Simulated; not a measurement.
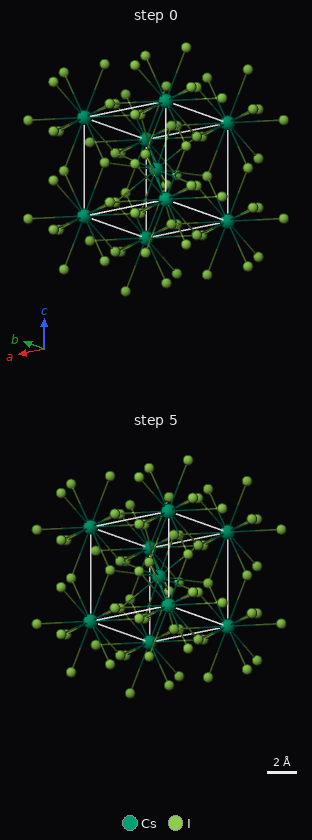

The structure of solid CsI$_{3}$ (built on the A15_223 type) before (top) and after (bottom) a relaxation, at one scale.

Style: ball-and-stick. Shown: the cell of the calculation, from a free direction.

Case: A15 type (Pm-3n, No. 223).

Computed with an electronic-structure code, DFT PBE, scalar-relativistic, plane waves, PAW. Set-up: plane-wave cutoff 420 eV; k-point mesh 6 × 6 × 6; occupations gaussian; smearing width 0.1 eV; no spin polarisation; cell and atoms relaxed; force threshold 0.01 eV/Å; at most 80 steps.

Question: What changed between the two?

Answer: Over 4 accepted moves (5 points after the start) the energy falls by 29.4 meV per atom. All forces vanish by symmetry, so only the cell relaxes. Pressure: −1.33 GPa at the start and 0.00 GPa at the end. The SCF was repeated once at an unchanged geometry on a basis and grid sized afresh for the cell, which shifted the energy by 0.4 meV per atom at most. No atom moves by more than 0.005 Å relative to the cell. Cell: a = b = c 7.286 → 6.966 Å (−4.4 %). Volume −12.6 %. Some distances before and after: Cs–I 4.073 → 3.894 Å. The space group stays Pm-3n (No. 223). The run took 4 min on 1 thread of Arm Neoverse V1, on a shared host, peak memory 0.8 GiB.
